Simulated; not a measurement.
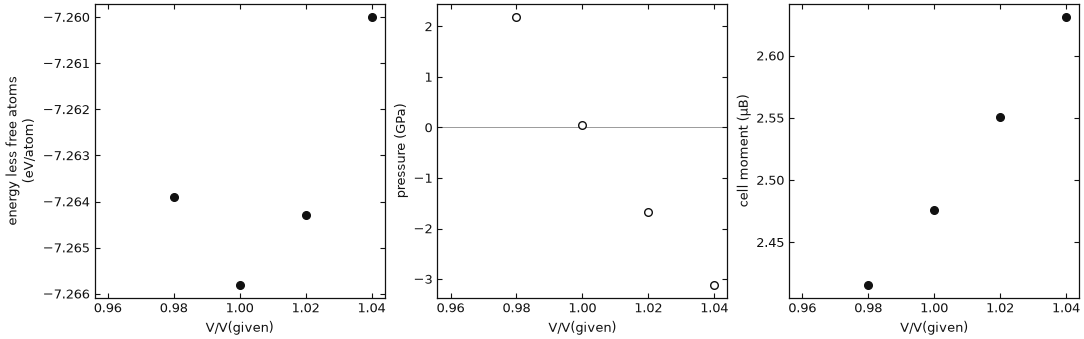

The plot gives the computed energy less free atoms, pressure and cell moment against V/V(given) for MnSi, space group Fm-3m (No. 225) (cell built by us, not taken from a database).

Cell as given: a = 3.426 Å, b = 3.426 Å, c = 3.426 Å, α = 60.00°, β = 60.00°, γ = 60.00°; 2 atoms.

Calculation: periodic Kohn-Sham DFT of a crystal at fixed atoms, scaled to the stated factor times the given cell; pressure positive in compression, energy less spherical unpolarised free atoms. Level: PBE, collinear spin. The state reached is ferromagnetic.

method all-electron LAPW; relativity scalar; k mesh 15×15×15; occupations Fermi–Dirac; smearing width 0.05 eV; basis error target 1 (meV/atom); nucleus Gaussian.

V(given) is 14.22 Å³/atom.

The point at V/V(given) 0.96 is left out of the plot. What does the calculation give there?

```
V/V(given)  energy less free atoms (eV/atom)  pressure (GPa)  cell moment (μB)
      0.96                           -7.2578           4.649             2.359
```

Limits of the calculation: the moment on Mn can depend on the start.

Time and hardware: 5 timed runs behind this (inputs of 2 atoms) took 45 to 58 s of wall time each (median 46 s), on one thread (processor not recorded). The program was a development build.
